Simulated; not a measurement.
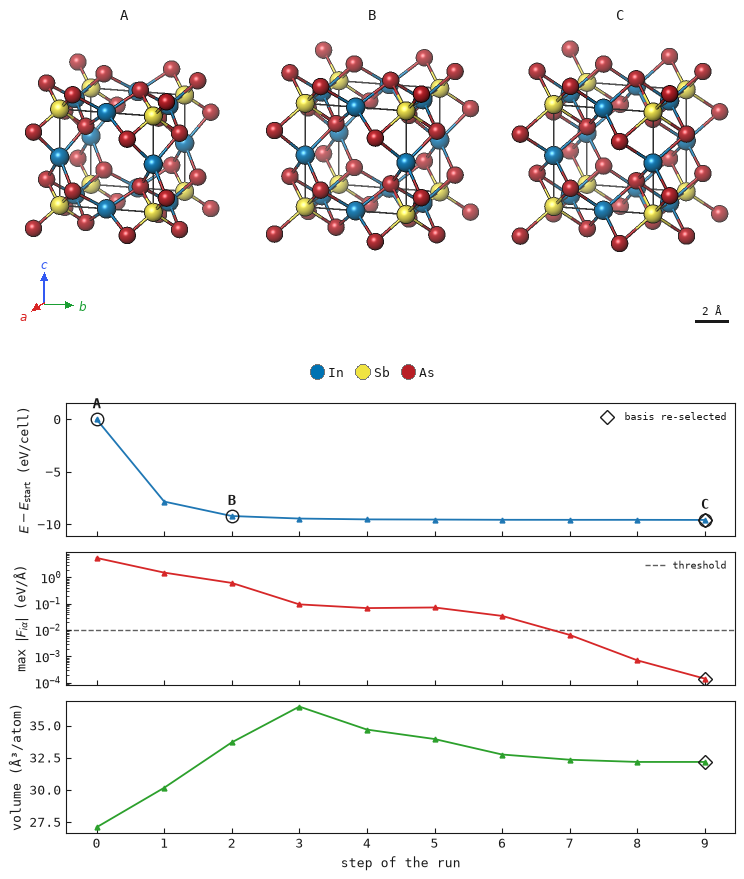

Frames of a relaxation of crystalline In3SbAs4 (built on the Li3VS4-215 type type), marked on the history of the run. The picture is a ball-and-stick view of the cell of the calculation, seen slightly off an axis.

Computed with DFT, PBEsol, plane waves, PAW.

Input
```yaml
crystal:
  lattice:
    - [6.00685491, 0.0, 0.0]
    - [0.0, 6.00685491, 0.0]
    - [0.0, 0.0, 6.00685491]
  atoms:
    - { symbol: In, position: [0.0, 0.0, 0.5] }
    - { symbol: In, position: [0.0, 0.5, 0.0] }
    - { symbol: In, position: [0.5, 0.0, 0.0] }
    - { symbol: Sb, position: [0.0, 0.0, 0.0] }
    - { symbol: As, position: [0.20900201, 0.20900201, 0.20900201] }
    - { symbol: As, position: [0.20900201, 0.79099799, 0.79099799] }
    - { symbol: As, position: [0.79099799, 0.20900201, 0.79099799] }
    - { symbol: As, position: [0.79099799, 0.79099799, 0.20900201] }
kpoints:
  mp_grid: { grid: [4, 4, 4] }
hamiltonian:
  xc: pbesol
scf:
  occupations: { method: fermi_dirac, width: 0.03 }
relax:
  f_tol: 0.01
  cell: {}
  max_steps: 120
```

Launched with:
```bash
dft run input.yaml --threads 4 --pin off --max-ram 4608MiB --backend cpu --events-out ev --progress --plain --runs-dir out
```

### Describe the path.

After 8 accepted moves (9 points after the start) the energy has fallen by 9.567 eV per cell of the calculation. Largest force component: 5.5 eV/Å at the start, 0.00014 eV/Å at the end. The pressure goes from 36.25 to 0.00 GPa. At 1 point the geometry stayed and the basis and grid were re-selected for the new cell (energy shift of 8.5 meV per cell of the calculation at most each time). The largest moves relative to the cell, 0.48 Å, are those of As5, As6, As7 and As8. As6 goes along [1 −1 −1]. In and Sb stay in place. The drawn cell changes as follows: a = b = c 6.007 → 6.361 Å (+5.9 %); the volume changes by +18.8 %. Some distances before and after: Sb4–As5 2.174 → 2.783 Å, In1–As5 2.492 → 2.764 Å. Bond angles that change, for instance: As5–In2–As7 90.9° → 110.6°, As5–In2–As6 119.5° → 108.9°, In1–As5–Sb4 79.8° → 70.0°. The space group stays P-43m (No. 215). Energy changes below include the shifts from bases selected anew. From step 0 to 2: As atoms move most (0.22 Å), volume +24.4 %, energy −9.195 eV per cell of the calculation. From step 2 to 9: As atoms move most (0.26 Å), volume −4.5 %, energy −0.373 eV per cell of the calculation.

| step | E − E(0), meV/atom | largest force component, eV/Å | pressure, GPa | volume, Å³/atom | note |
| --- | --- | --- | --- | --- | --- |
| 0 | 0.00 | 5.5182 | 36.25 | 27.093 |  |
| 1 | -977.67 | 1.5304 | 11.76 | 30.166 |  |
| 2 | -1149.32 | 0.6213 | 3.71 | 33.696 |  |
| 3 | -1179.49 | 0.0951 | -1.64 | 36.478 |  |
| 4 | -1189.39 | 0.0688 | -0.08 | 34.690 |  |
| 5 | -1191.56 | 0.0726 | 0.15 | 33.956 |  |
| 6 | -1194.28 | 0.0347 | 0.16 | 32.752 |  |
| 7 | -1194.76 | 0.0066 | 0.02 | 32.347 |  |
| 8 | -1194.83 | 0.0007 | 0.00 | 32.174 |  |
| 9 | -1195.89 | 0.0001 | 0.00 | 32.174 | same geometry, new basis |

Cost: the PBEsol relaxation behind this (8 atoms in its input) took 61 s of wall time on 4 threads of Intel Xeon at 2.5 GHz (Skylake/Cascade Lake), with a peak memory of 0.78 GiB. The host was shared, so the time is rough. The program was a development build.
